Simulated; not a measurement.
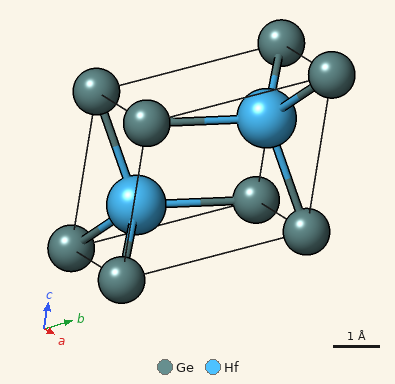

We look at a ball-and-stick model of the crystal slightly off an axis. The lines enclose the simulation cell; boundary atoms appear with their images.

All computed values are from DFT, PAW plane waves, r2SCAN. Settings: a plane-wave cutoff of 500 eV, an 8×8×8 sampling of the Brillouin zone, cold smearing of 0.27 eV, no spin polarisation.

> What are the atomic charges by Bader's partition?

Hf +1.04 e; Ge -2.08 e.

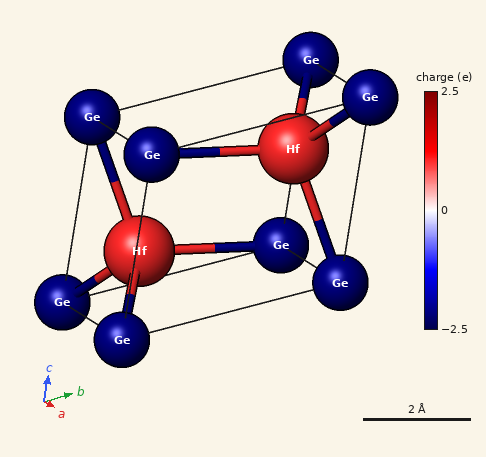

The atoms coloured by those charges.

The structure comes from a generated cell, made by putting these elements into a known structure type (the compound may or may not exist in this form). A relaxation with DFT, PAW plane waves, r2SCAN gave the geometry drawn.

Timing: the run behind this (3 atoms in its input) needed 47 s (wall time) on 2 threads of Arm Neoverse V1, with a peak memory of 0.66 GiB. The host was shared, and the program was a development build.
